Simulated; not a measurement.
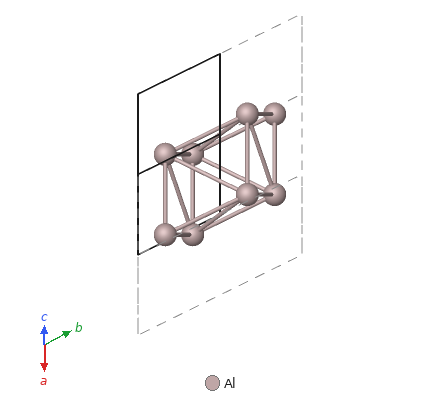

Al (P6_3/mmc, No. 194): a calculation's starting geometry; the starting structure was generated, so it need not be a known form of this composition.

```cif
data_structure
_symmetry_space_group_name_H-M 'P6_3/mmc'
_symmetry_Int_Tables_number 194
_cell_length_a 2.8966
_cell_length_b 2.8966
_cell_length_c 4.6598
_cell_angle_alpha 90.000
_cell_angle_beta 90.000
_cell_angle_gamma 120.000
_cell_volume 33.86
loop_
_atom_site_label
_atom_site_type_symbol
_atom_site_symmetry_multiplicity
_atom_site_Wyckoff_symbol
_atom_site_fract_x
_atom_site_fract_y
_atom_site_fract_z
_atom_site_occupancy
Al1 Al 2 c 0.33333 0.66667 0.25000 1
```

**What will a Z-contrast image along [101] show? Simulation: incoherent imaging, intensity Z^1.7 per atom, probe width 0.50 Å, thin sample. Shot noise and the speckle of an amorphous layer were added.**

The columns repeat on a centred rectangular net of 2.46 × 5.02 Å (plane group c2mm). All columns are alike (Al). The shortest distance between visible columns is 0.84 Å in projection. Along the beam the structure repeats every 5.49 Å (by the cell; the image doesn't show it).

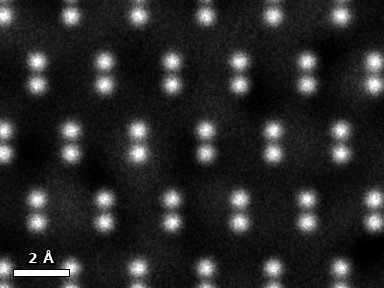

The simulated image.

Run time: the calculation behind this (2 atoms in its input) took 2.9 s (wall time) on 2 threads (processor not recorded). The program was a development build.
